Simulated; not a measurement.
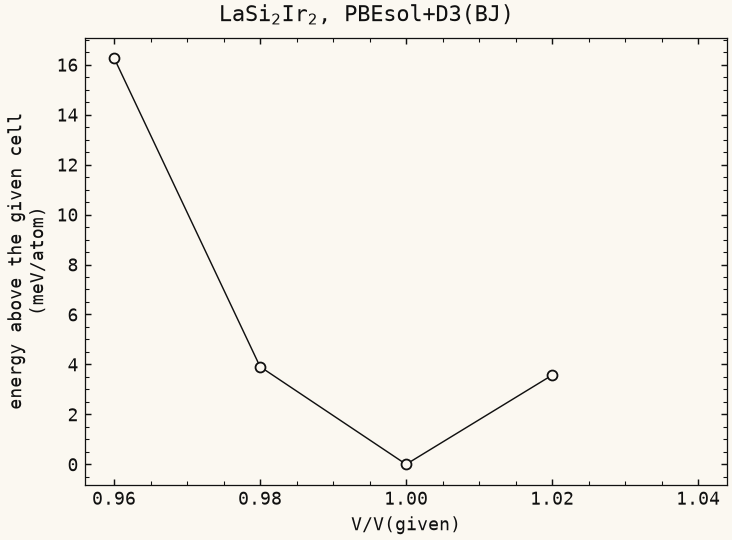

The plot gives the computed energy above the given cell against V/V(given) for LaSi₂Ir₂, space group I4/mmm (No. 139) (cell built by us, not taken from a database).

Cell as given: a = 5.816 Å, b = 5.816 Å, c = 5.816 Å, α = 139.11°, β = 139.11°, γ = 59.21°; 5 atoms.

Computed with an electronic-structure code: plane-wave density functional theory, PAW datasets, Gaussian smearing 0.05 eV: equation of state, the given zero-pressure cell scaled in volume with shape and atoms relaxed. Level: PBEsol with D3(BJ), no spin polarisation. The state reached is without moments.

```json
{"setting": "exact exchange fraction", "value": "0"}
{"setting": "fraction rule", "value": "fixed"}
{"setting": "exchange screening", "value": "0 1/Å"}
{"setting": "wave cutoff", "value": "420 eV"}
{"setting": "k mesh", "value": "8×8×8"}
```

V(given) is 16.70 Å³/atom.

The point at V/V(given) 1.04 is left out of the plot. What does the calculation give there?

```json
{"V/V(given)": "1.04", "energy above the given cell (meV/atom)": "13.69"}
```

Keep in mind: no spin-orbit coupling, which matters for these elements.

Timing: 5 of the runs behind this (inputs of 5 atoms) took 4.4 to 7.9 s of wall time each (median 7.1 s), on 8 threads of Arm Neoverse V1. Launch command: `dft run input.yaml --threads 8 --pin off --max-ram 12288MiB --backend cpu --events-out ev --progress --plain --runs-dir out`. The hosts were shared, so the times are rough. The program was a development build.
